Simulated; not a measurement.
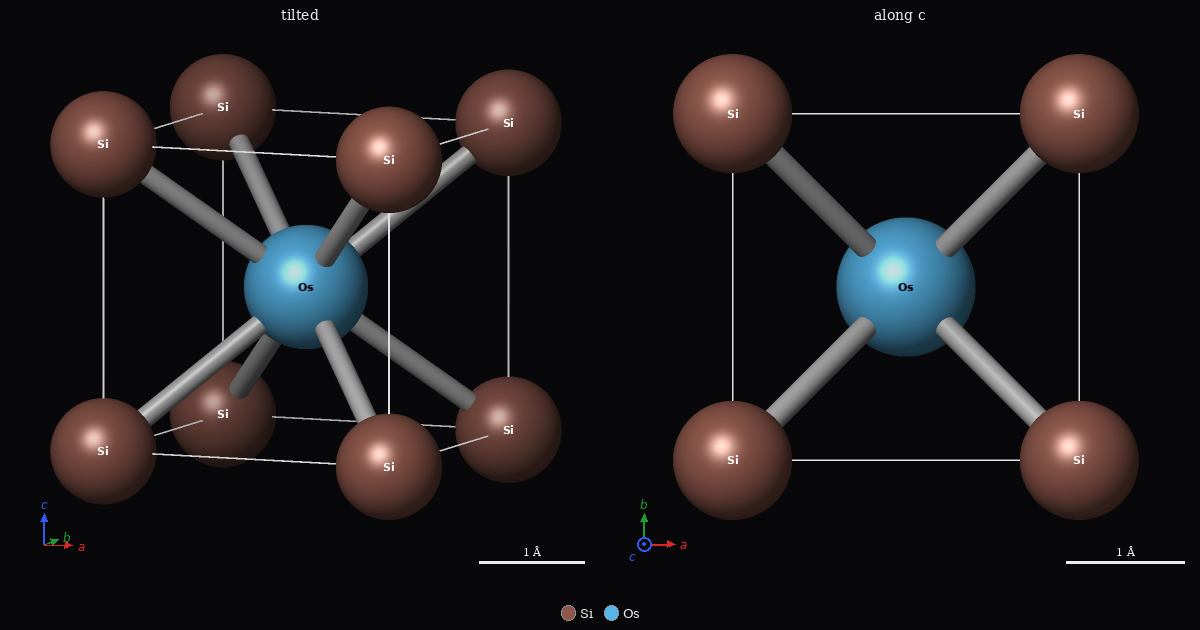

Ball-and-stick representation of a periodic structure, projected slightly off an axis and along the c axis. The lines enclose the conventional unit cell; boundary atoms appear with their images. Cell: a = 2.96 Å, b = 2.96 Å, c = 2.96 Å, α = 90.00°, β = 90.00°, γ = 90.00°.

The structure comes from a structure type filled with these elements by a generator (whether the compound takes this form wasn't checked). Earlier steps of the study may have refined or changed the cell and positions. A calculation with the program used it as input.

### Explain the picture.

It has the composition SiOs. It belongs to space group Pm-3m (No. 221) and has a primitive cubic lattice. Its structure type: caesium chloride (CsCl, B2) type. The cell holds 2 atoms (1 Si, 1 Os), Z = 1. The coordination shell of Si holds eight Os in a cubic arrangement at about 2.6 Å. Os bonds to eight Si in a cubic arrangement at about 2.6 Å. Not all metal-metal contacts are counted. The bonds build a three-dimensional framework.

Theory: DFT PBE, scalar-relativistic, plane waves, PAW. Numerical settings: plane waves to 420 eV, 18×18×18 k-points, Gaussian smearing of 0.1 eV, no spin polarisation.

### What does the calculation say: metal or gapped?

A metal: bands cross the Fermi level.

### State the Bader charges by element.

Si +0.94 e; Os -0.94 e.

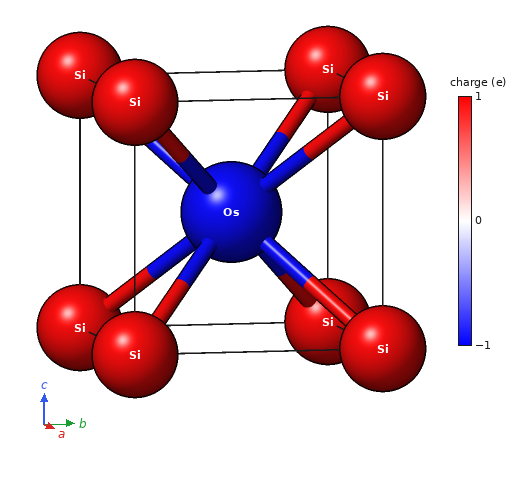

The atoms coloured by those charges. The run's cell of 2 atoms is drawn.

### Can this geometry be taken as optimised?

Yes. All forces vanish to within 0.01 eV/Å. The pressure is 0.0 GPa, close to zero.

Time and hardware: the PBE single point behind this (2 atoms in its input) took 34 s (wall time) on one thread of Intel Xeon Platinum 8259CL (Skylake/Cascade Lake), with a peak memory of 0.44 GiB. The command was `dft run input.yaml --threads 1 --pin off --max-ram 2048MiB --backend cpu --events-out ev --progress --plain --runs-dir out`. The host was shared, so the time is rough. The program was a development build.
